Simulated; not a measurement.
Consider CrB.

```
Cr B
1.0
     4.77913    0.00000    0.00000
     0.00000    5.72632    0.00000
     0.00000    0.00000    2.49894
Cr B
4 4
Direct
  0.00000 0.79733 0.50000
  0.50000 0.29733 0.50000
  0.00000 0.20267 0.50000
  0.50000 0.70267 0.50000
  0.31409 0.00000 0.00000
  0.81409 0.50000 0.00000
  0.18591 0.50000 0.00000
  0.68591 0.00000 0.00000
```

Space group Cmmm; started from the caesium chloride_221 prototype, which need not be the ambient phase; changed on purpose from its base cell (the structure that the rattled caesium chloride type (Pm-3m, No. 221) fell into); computed without spin polarisation.

Level of theory: DFT PBE, scalar-relativistic, plane waves, PAW.

What will maps of the valence pseudo-density and electron localisation function show?

Answer. Cr–B (2.27 Å): ρ is about 0.42 e/Å³ halfway; the ELF peaks at about 0.70 in the valence shell of B, 0.8 Å from its nucleus, and is about 0.30 at the midpoint.

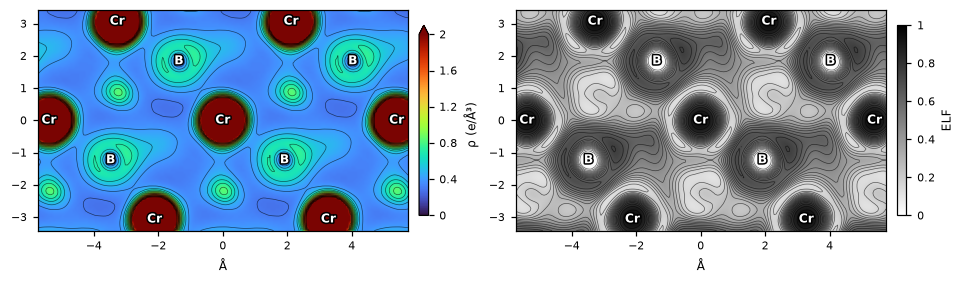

Computed valence pseudo-density and electron localisation function on the (111) plane of the conventional cell, in this order. Atoms just off the plane (Cr, 0.8 Å away and B, 0.8 Å away) can leave unmarked features too.

In a PAW calculation such maps are meaningful between the atoms, not at the nuclei.

Cost: the PBE cell relaxation behind this (4 atoms in its input) took 1.7 min on one thread of Arm Neoverse V1, with a peak memory of 0.55 GiB. Launch command: `dft run input.yaml --threads 1 --pin off --max-ram 2560MiB --backend cpu --events-out ev --progress --plain --runs-dir out`. The host was shared, and the program was a development build.
